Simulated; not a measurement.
# Mg7ZnCd2Te10: density-of-states calculation (part 2 of 2)

Continued. System: Mg7ZnCd2Te10 (P1, 20 atoms in the cell). Method: DFT PBE, scalar-relativistic, plane waves, PAW, no spin polarisation; cutoff 420 eV, 3×3×2 k-mesh, Gaussian smearing of 0.02 eV. The structure was built on a prototype by a generator; it need not be a known phase. It belongs to a series of runs on one base structure; here: elements placed on the wurtzite lattice with like neighbours, relaxed.

Geometry of the input (Å; fractional positions):
```
0.0019  0.0015  7.5090
-0.0513  7.9278  0.0016
-11.4933  -3.8899  -0.0037
Mg 0.0011  0.7348  0.8055
Mg 0.0020  0.1318  0.6009
Mg 0.0011  0.3369  0.9988
Mg 0.0020  0.9299  0.1966
Mg 0.5015  0.2638  0.1943
Mg 0.5017  0.8651  0.3949
Mg 0.5021  0.0694  0.8029
Zn 0.5013  0.6682  0.0008
Cd 0.0035  0.5332  0.3990
Cd 0.5017  0.4680  0.6056
Te 0.3781  0.7362  0.8114
Te 0.3844  0.5287  0.3965
Te 0.3768  0.1231  0.5985
Te 0.3783  0.3469  0.9978
Te 0.3788  0.9247  0.1903
Te 0.8832  0.4693  0.6054
Te 0.8769  0.2638  0.1965
Te 0.8766  0.8736  0.3995
Te 0.8775  0.0671  0.8017
Te 0.8607  0.6673  0.0018
```

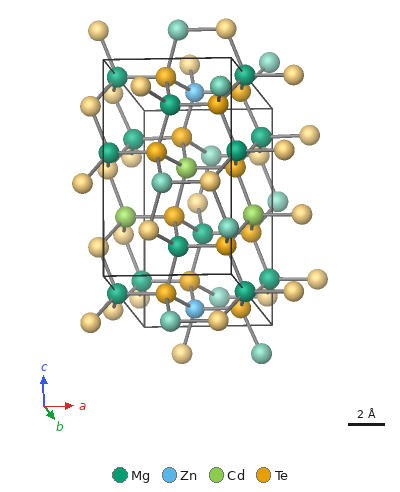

*The structure as given in the input (ball-and-stick view of the cell of the calculation, seen at an oblique angle; neighbours outside the cell are drawn fainter). An atom can appear more than once, as a periodic image.*

Log, continued
```
  k-point 0: bands = ["-96.8046", "-96.7850", "-70.4597", "-70.4488", "-70.4407", "-70.4226", "-70.4142", "-70.4112", "-70.3894", "-57.8704", "-57.8664", "-57.8650", "-57.8494", "-57.8480", "-57.8462", "-37.2155", "-37.2137", "-37.2129", "-37.2053", "-37.2026", "-37.2015", "-37.1979", "-37.1948", "-37.1925", "-37.1781", "-37.1774", "-37.1755", "-37.1696", "-37.1689", "-37.1674", "-37.1669", "-37.1657", "-37.1642", "-37.1452", "-37.1443", "-37.1420", "-30.5846", "-30.5840", "-30.5592", "-30.5484", "-30.5417", "-30.5358", "-30.5346", "-30.5238", "-30.5238", "-30.5104", "-30.5065", "-30.5018", "-30.4996", "-30.4992", "-30.4951", "-30.4949", "-30.4936", "-30.4884", "-30.4882", "-30.4849", "-30.4820", "-30.4817", "-30.4700", "-30.4694", "-30.4693", "-30.4689", "-30.4670", "-30.4609", "-30.4599", "-30.4588", "-30.4554", "-30.4542", "-30.4511", "-30.4423", "-30.4407", "-30.4398", "-30.4380", "-30.4378", "-30.4367", "-30.4344", "-30.4328", "-30.4187", "-30.4176", "-30.4125", "-30.4120", "-30.3759", "-30.3742", "-30.3737", "-30.3674", "-30.3661", "-5.5607", "-5.1974", "-5.1656", "-5.0411", "-4.9886", "-4.9417", "-4.8775", "-4.8495", "-4.8201", "-4.7591", "-2.8193", "-2.7568", "-2.7124", "-2.7106", "-2.6873", "-2.6806", "-2.6723", "-2.6481", "-2.5772", "-2.4890", "-1.2410", "-1.2342", "-1.2278", "-1.2186", "-1.2171", "1.0400", "1.3095", "1.7113", "1.7629", "1.9595", "2.1031", "2.1858", "2.4593", "2.5623", "2.6786", "2.7024", "2.7297", "2.7814", "3.0793", "3.1419", "3.3420", "3.3517", "3.5932", "3.6755", "3.6956", "3.7361", "4.0504", "4.1410", "4.1779", "4.2209", "4.3034", "4.3729", "4.8411", "4.8499", "4.9018", "6.7101", "7.3489", "8.4640", "8.5694", "8.5737", "8.7652", "9.0806", "9.1372", "9.1653", "9.2500"]
  k-point 1: bands = ["-96.8046", "-96.7850", "-70.4597", "-70.4488", "-70.4407", "-70.4226", "-70.4142", "-70.4112", "-70.3894", "-57.8704", "-57.8664", "-57.8650", "-57.8494", "-57.8480", "-57.8462", "-37.2155", "-37.2137", "-37.2129", "-37.2053", "-37.2026", "-37.2015", "-37.1979", "-37.1948", "-37.1925", "-37.1781", "-37.1774", "-37.1755", "-37.1696", "-37.1689", "-37.1674", "-37.1669", "-37.1657", "-37.1642", "-37.1452", "-37.1443", "-37.1420", "-30.5846", "-30.5840", "-30.5592", "-30.5484", "-30.5417", "-30.5358", "-30.5346", "-30.5238", "-30.5238", "-30.5104", "-30.5065", "-30.5018", "-30.4996", "-30.4992", "-30.4951", "-30.4949", "-30.4936", "-30.4884", "-30.4882", "-30.4849", "-30.4820", "-30.4817", "-30.4700", "-30.4694", "-30.4693", "-30.4689", "-30.4670", "-30.4609", "-30.4599", "-30.4588", "-30.4554", "-30.4542", "-30.4511", "-30.4423", "-30.4407", "-30.4398", "-30.4380", "-30.4378", "-30.4367", "-30.4344", "-30.4328", "-30.4187", "-30.4176", "-30.4125", "-30.4120", "-30.3759", "-30.3742", "-30.3737", "-30.3674", "-30.3661", "-5.4800", "-5.4045", "-5.0456", "-5.0239", "-4.9995", "-4.9113", "-4.8846", "-4.8430", "-4.8373", "-4.7704", "-2.8193", "-2.7537", "-2.7124", "-2.7103", "-2.6873", "-2.6805", "-2.6722", "-2.6475", "-2.5772", "-2.4894", "-1.2387", "-1.2341", "-1.2282", "-1.2186", "-1.2172", "1.0309", "1.3208", "1.6125", "1.7526", "1.9208", "2.0757", "2.1456", "2.2060", "2.5211", "2.5400", "2.7679", "3.1383", "3.1747", "3.3763", "3.4282", "3.4625", "3.5032", "3.5270", "3.5549", "3.5853", "3.7081", "3.7204", "3.8036", "4.1010", "4.1235", "4.3600", "4.6474", "4.6699", "4.7122", "4.7182", "7.4924", "7.6299", "7.9102", "8.2463", "8.3970", "8.4436", "8.4770", "8.5194", "9.0443", "9.3007"]
  k-point 2: bands = ["-96.8046", "-96.7850", "-70.4597", "-70.4488", "-70.4407", "-70.4226", "-70.4142", "-70.4112", "-70.3894", "-57.8704", "-57.8664", "-57.8650", "-57.8494", "-57.8480", "-57.8462", "-37.2155", "-37.2137", "-37.2129", "-37.2053", "-37.2026", "-37.2015", "-37.1979", "-37.1948", "-37.1925", "-37.1781", "-37.1774", "-37.1755", "-37.1696", "-37.1689", "-37.1674", "-37.1669", "-37.1657", "-37.1642", "-37.1452", "-37.1443", "-37.1420", "-30.5846", "-30.5840", "-30.5592", "-30.5484", "-30.5417", "-30.5358", "-30.5346", "-30.5238", "-30.5238", "-30.5104", "-30.5065", "-30.5018", "-30.4996", "-30.4992", "-30.4951", "-30.4949", "-30.4936", "-30.4884", "-30.4882", "-30.4849", "-30.4820", "-30.4817", "-30.4700", "-30.4694", "-30.4693", "-30.4689", "-30.4670", "-30.4609", "-30.4599", "-30.4588", "-30.4554", "-30.4542", "-30.4511", "-30.4423", "-30.4407", "-30.4398", "-30.4380", "-30.4378", "-30.4367", "-30.4344", "-30.4328", "-30.4187", "-30.4176", "-30.4125", "-30.4120", "-30.3759", "-30.3742", "-30.3737", "-30.3674", "-30.3661", "-5.4460", "-5.2123", "-5.1498", "-5.1018", "-5.0461", "-4.9710", "-4.8671", "-4.8474", "-4.8183", "-4.7639", "-2.8193", "-2.7581", "-2.7122", "-2.7102", "-2.6941", "-2.6827", "-2.6801", "-2.6579", "-2.5811", "-2.4875", "-1.2457", "-1.2400", "-1.2267", "-1.2184", "-1.2175", "1.0637", "1.3532", "1.6897", "1.8579", "1.9192", "2.1143", "2.2714", "2.4301", "2.4642", "2.6720", "2.7129", "2.7481", "2.8044", "3.0671", "3.3643", "3.4081", "3.5193", "3.6350", "3.7357", "3.8423", "3.8921", "3.9865", "4.0763", "4.1418", "4.1763", "4.2372", "4.3403", "4.4652", "4.6831", "4.7022", "7.5758", "7.7702", "7.9484", "8.2883", "8.4619", "8.6457", "8.7216", "8.8206", "8.9265", "9.0523"]
  k-point 9: bands = ["-96.8046", "-96.7850", "-70.4597", "-70.4488", "-70.4407", "-70.4226", "-70.4142", "-70.4112", "-70.3894", "-57.8704", "-57.8664", "-57.8650", "-57.8494", "-57.8480", "-57.8462", "-37.2155", "-37.2137", "-37.2129", "-37.2053", "-37.2026", "-37.2015", "-37.1979", "-37.1948", "-37.1925", "-37.1781", "-37.1774", "-37.1755", "-37.1696", "-37.1689", "-37.1674", "-37.1669", "-37.1657", "-37.1642", "-37.1452", "-37.1443", "-37.1420", "-30.5846", "-30.5840", "-30.5592", "-30.5484", "-30.5417", "-30.5358", "-30.5346", "-30.5238", "-30.5238", "-30.5104", "-30.5065", "-30.5018", "-30.4996", "-30.4992", "-30.4951", "-30.4949", "-30.4936", "-30.4884", "-30.4882", "-30.4849", "-30.4820", "-30.4817", "-30.4700", "-30.4694", "-30.4693", "-30.4689", "-30.4670", "-30.4609", "-30.4599", "-30.4588", "-30.4554", "-30.4542", "-30.4511", "-30.4423", "-30.4407", "-30.4398", "-30.4380", "-30.4378", "-30.4367", "-30.4344", "-30.4328", "-30.4187", "-30.4176", "-30.4125", "-30.4120", "-30.3759", "-30.3742", "-30.3737", "-30.3674", "-30.3661", "-5.3099", "-5.2052", "-5.1169", "-5.0641", "-5.0332", "-4.9622", "-4.9490", "-4.9140", "-4.8659", "-4.8173", "-2.8059", "-2.7653", "-2.7106", "-2.7073", "-2.7000", "-2.6862", "-2.6784", "-2.6614", "-2.5928", "-2.5569", "-1.2514", "-1.2447", "-1.2397", "-1.2195", "-1.2186", "1.0219", "1.3915", "1.5003", "1.8129", "1.8877", "1.9928", "2.0452", "2.2240", "2.4410", "2.9293", "3.1285", "3.2190", "3.2692", "3.3099", "3.5303", "3.5785", "3.6269", "3.6939", "3.7266", "3.8058", "3.9730", "4.0293", "4.0944", "4.1313", "4.1492", "4.1750", "4.2623", "4.3675", "4.3952", "4.4192", "7.5371", "7.7022", "7.8519", "8.1579", "8.2933", "8.4577", "8.5270", "8.7175", "8.8277", "8.9527"]
--- Löwdin populations: 20 sites ---
  site symbol       q [e]
     0     Mg      8.6881
     1     Mg      8.6847
     2     Mg      8.6883
     3     Mg      8.6877
     4     Mg      8.6890
     5     Mg      8.6870
     6     Mg      8.6884
     7     Zn     10.8691
     8     Cd     18.8691
     9     Cd     18.8722
    10     Te     17.0330
    11     Te     17.0465
    12     Te     17.1089
    13     Te     17.0977
    14     Te     17.0969
    15     Te     17.0486
    16     Te     17.1109
    17     Te     17.1102
    18     Te     17.1708
    19     Te     17.0990
  spilling = 0.005865 (of n_electrons = 282.000000)
```

File populations.tsv
```
# site	symbol	l	j	q
# orbitals = lowdin
# n_electrons = 282.000000
# spilling = 0.005865
0	Mg	0_2S	-	1.998419
0	Mg	0_3S	-	0.689726
0	Mg	1_2P	-	5.999961
1	Mg	0_2S	-	1.998391
1	Mg	0_3S	-	0.686329
1	Mg	1_2P	-	5.999962
2	Mg	0_2S	-	1.998416
2	Mg	0_3S	-	0.689936
2	Mg	1_2P	-	5.999961
3	Mg	0_2S	-	1.998417
3	Mg	0_3S	-	0.689340
3	Mg	1_2P	-	5.999962
4	Mg	0_2S	-	1.998461
4	Mg	0_3S	-	0.690595
4	Mg	1_2P	-	5.999962
5	Mg	0_2S	-	1.998451
5	Mg	0_3S	-	0.688542
5	Mg	1_2P	-	5.999962
6	Mg	0_2S	-	1.998458
6	Mg	0_3S	-	0.689963
6	Mg	1_2P	-	5.999962
7	Zn	0_4S	-	0.881315
7	Zn	2_3D	-	9.987786
8	Cd	0_4S	-	1.996605
8	Cd	0_5S	-	0.885662
8	Cd	1_4P	-	5.999359
8	Cd	2_4D	-	9.987435
9	Cd	0_4S	-	1.996704
9	Cd	0_5S	-	0.888575
9	Cd	1_4P	-	5.999365
9	Cd	2_4D	-	9.987602
10	Te	0_5S	-	1.888256
10	Te	1_5P	-	5.145511
10	Te	2_4D	-	9.999257
11	Te	0_5S	-	1.889276
11	Te	1_5P	-	5.157910
11	Te	2_4D	-	9.999293
12	Te	0_5S	-	1.880883
12	Te	1_5P	-	5.228818
12	Te	2_4D	-	9.999247
13	Te	0_5S	-	1.880396
13	Te	1_5P	-	5.218089
13	Te	2_4D	-	9.999217
14	Te	0_5S	-	1.880317
14	Te	1_5P	-	5.217388
14	Te	2_4D	-	9.999220
15	Te	0_5S	-	1.887860
15	Te	1_5P	-	5.161413
15	Te	2_4D	-	9.999282
16	Te	0_5S	-	1.880421
16	Te	1_5P	-	5.231255
16	Te	2_4D	-	9.999238
17	Te	0_5S	-	1.879646
17	Te	1_5P	-	5.231310
17	Te	2_4D	-	9.999233
18	Te	0_5S	-	1.872408
18	Te	1_5P	-	5.299193
18	Te	2_4D	-	9.999191
19	Te	0_5S	-	1.878565
19	Te	1_5P	-	5.221243
19	Te	2_4D	-	9.999196
```

Summary

```csv
quantity,value
outcome,converged
space group (tolerance 0.01 Å),P1 (1)
electrons treated,282
free energy,−103109.1294 eV
Fermi energy,5.806 eV
gap on the k-point mesh,1.81 eV
pressure,0.02 GPa
largest force (length of the vector),0.043 eV/Å
hardware,"4 threads of Arm Neoverse V1, 24 GiB of memory available, shared host"
wall time,61 s (CPU time 4 min)
peak memory,2.7 GiB
```

Notes

Spin-orbit coupling is left out, which matters for Te.
